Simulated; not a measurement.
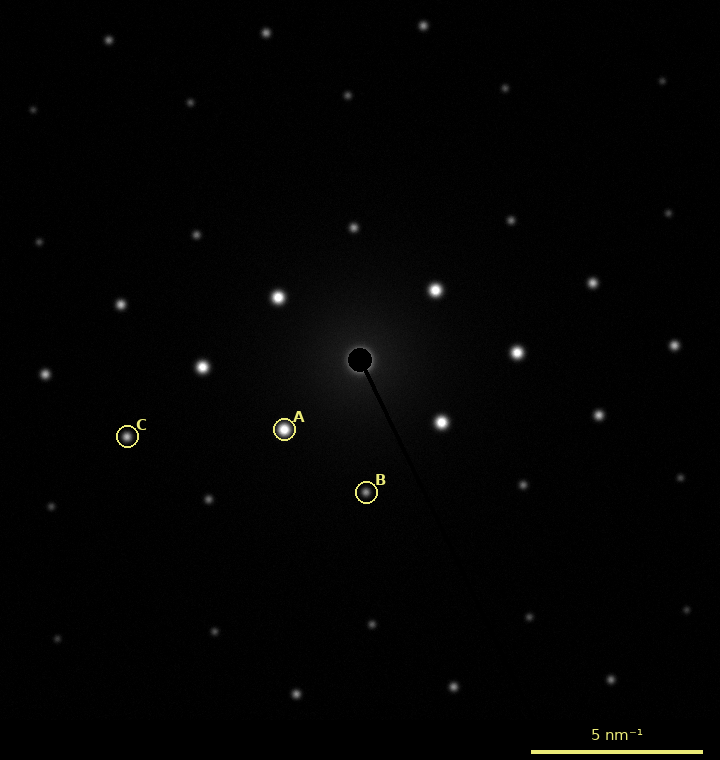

Kinematic zone-axis pattern, calculated for 200 keV electrons with B = 0.5 Å². The zone axis points towards the electron source and the pattern is seen from the source side.

The sample is Sr, space group P6_3/mmc (No. 194), a = 4.336 Å, c = 14.193 Å (hexagonal axes). Structure: the input geometry of an electronic-structure calculation (not necessarily at equilibrium); the starting structure was generated, so it need not be a known form of this composition.

Spot A is indexed -1 1 2 and spot B -1 0 4.

> Give hkl for C.

C = 3A − B = -2 3 2 (d = 1.392 Å).

> Which zone axis is this?

The cross product of A and B is parallel to [421]; every spot obeys hu + kv + lw = 0.

> What are the spacings of A and B and the angle between them?

d(A) = 3.319 Å, d(B) = 2.579 Å, and the angle is 49.9°.

Time and hardware: the run behind this (4 atoms in its input) needed 5.2 s on 2 threads of Arm Neoverse V1. The host was shared with other jobs. The program was a development build.
